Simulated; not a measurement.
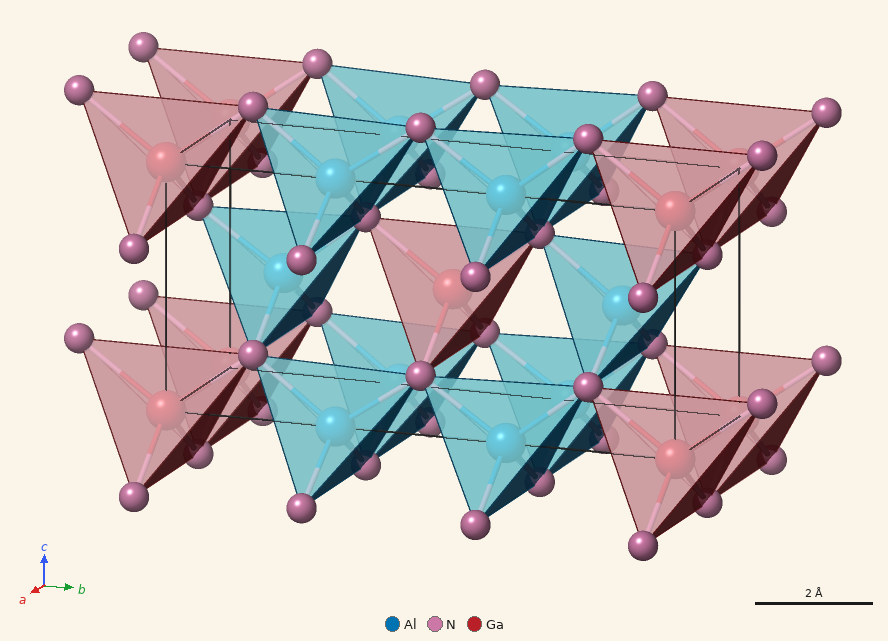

The figure gives a polyhedral picture of the atoms, viewed slightly off an axis. Lines trace the edges of the conventional unit cell. Some atoms of the next cells are drawn as well.

Al₂GaN₃, space group Imm2 (No. 44), a = 3.121 Å, b = 9.361 Å, c = 4.409 Å, α = 90.00°, β = 90.00°, γ = 90.00°. The cell started as a structure type filled with these elements by a generator (whether the compound takes this form wasn't checked). Earlier steps of the study, as a rule a relaxation of our own, may have changed the cell and positions, so they can lie some per cent off the listed ones. It went into a calculation with the program.

This one geometry was computed with an electronic-structure code (DFT, plane waves, PAW) at five levels of theory: PBE0, HSE06, PBE with spin-orbit coupling, PBE and r2SCAN. It was relaxed beforehand with r2SCAN.

Which level gives the highest pressure at this volume, and what does that say about its equilibrium volume?

Highest: PBE with spin-orbit coupling (5.2 GPa) and PBE (5.2 GPa), which points to the largest equilibrium volume. Lowest, with the smallest volume: PBE0 (-0.5 GPa) and HSE06 (-0.4 GPa). Levels within 0.5 GPa of each other can't be told apart.

How does the band gap change with the level of theory?

PBE with spin-orbit coupling: a gap of 3.26 eV, direct; PBE: a gap of 3.26 eV, direct; r2SCAN: a gap of 3.82 eV, direct; HSE06: a gap of 4.51 eV, indirect; PBE0: a gap of 5.24 eV, indirect.

Collect the results in a table.

| level | cutoff (eV) | k-mesh of the run's cell | gap (eV) | pressure (GPa) |
| --- | --- | --- | --- | --- |
| PBE0 | 420 | 6×6×6 | 5.24 | -0.5 |
| HSE06 | 420 | 6×6×6 | 4.51 | -0.4 |
| PBE with spin-orbit coupling | 420 | 10×10×10 | 3.26 | 5.2 |
| PBE | 420 | 10×10×10 | 3.26 | 5.2 |
| r2SCAN | 500 | 10×10×10 | 3.82 | 0.0 |

Gaps are taken on the k-mesh, the band path or extra points of each run.

Run times: 5 timed runs behind this (inputs of 6 atoms) took 8.3 s to 1.7 min of wall time each (median 47 s), on 4 threads of Arm Neoverse V2. Among them: PBE band structure, 8.3 s; r2SCAN single point, 15 s; PBE0 single point, 95 s; HSE06 single point, 1.7 min. Launch command: `dft run input.yaml --threads 4 --pin off --max-ram 6451MiB --backend cpu --events-out ev --progress --plain --runs-dir out`. The times give a sense of scale, and aren't a controlled comparison. The hosts were shared, so the times are rough. The program was a development build.
